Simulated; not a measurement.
WSe

```cif
data_structure
_symmetry_space_group_name_H-M 'P 1'
_symmetry_Int_Tables_number 1
_cell_length_a 3.2982
_cell_length_b 3.2982
_cell_length_c 8.1155
_cell_angle_alpha 90.000
_cell_angle_beta 90.000
_cell_angle_gamma 120.000
_cell_volume 76.45
loop_
_atom_site_label
_atom_site_type_symbol
_atom_site_fract_x
_atom_site_fract_y
_atom_site_fract_z
_atom_site_occupancy
W1 W 0.00000 0.00000 0.00000 1
W2 W 0.00000 0.00000 0.50000 1
Se1 Se 0.33333 0.66667 0.25000 1
Se2 Se 0.66667 0.33333 0.75000 1
```

Space group P6₃/mmc; started from the nickel arsenide prototype, which need not be the ambient phase; computed pressure about −24 GPa in this cell; the program warned that a starting moment wasn't kept; spin-polarised, but the moments vanished.

Theory: DFT PBEsol, scalar-relativistic, plane waves, PAW.

Core electrons are frozen (PAW), and the valence fields are smoothed inside the atomic spheres.

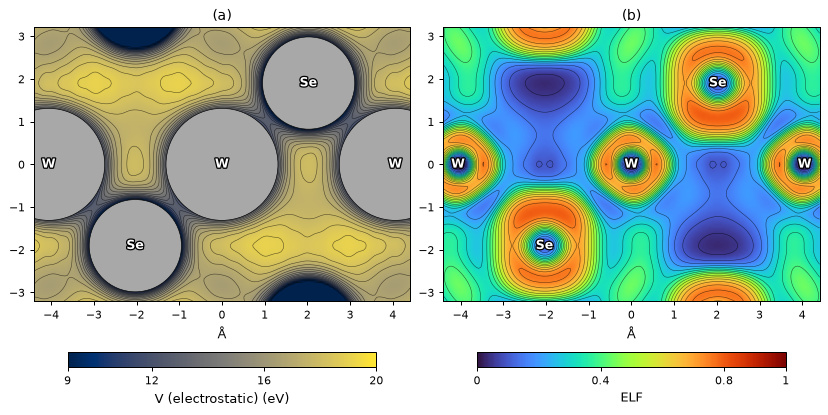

Figure 1. (a) electrostatic potential energy of an electron; (b) ELF on the (110) plane of the conventional cell. Grey discs cover the atomic cores in the potential map.

> Read the bonding off the picture.

The plane passes through W and Se nuclei.
W–Se (2.78 Å): the ELF is about 0.40 at the midpoint.
The features right at W lie inside the PAW spheres, where the map follows smoothed inner orbitals and isn't to be read closely.
Outside the cores the potential energy rises away from the atoms and is highest about 2.1 Å from the nearest atoms; its zero is arbitrary.

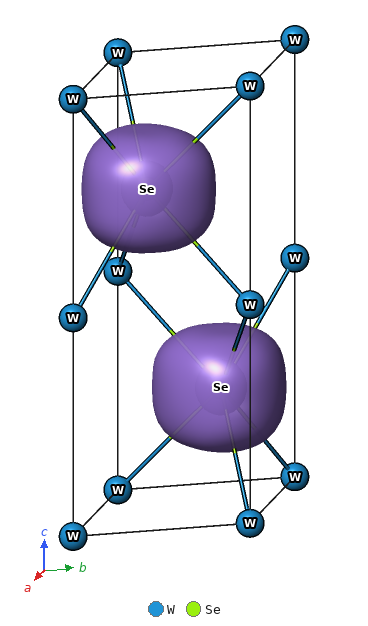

Figure 2. Isosurface of the ELF at 0.55 (purple), seen slightly off an axis. Core shells and regions of very low density are left out. Sticks mark near contacts.

> Identify the bonds, lone pairs and shells in this picture.

At this value the surface marks out two regions wrapped around Se (the valence shell of each), counted in one cell of 4 atoms. Any copies at cell faces, edges or corners count once.

> Metal or insulator at this level of theory?

It has no gap at the Fermi level in this calculation; for some compounds with open d or f shells that is a failure of the functional, or of the magnetic order tried, and not a property.

Time and hardware: the PBEsol single point behind this (4 atoms in its input) took 1.9 min on one thread of Intel Xeon at 2.7 GHz, with a peak memory of 0.8 GiB. The command was `dft run input.yaml --threads 1 --pin off --max-ram 2560MiB --backend cpu --events-out ev --progress --plain --runs-dir out`. The host was shared, so the time is rough. The program was a development build.
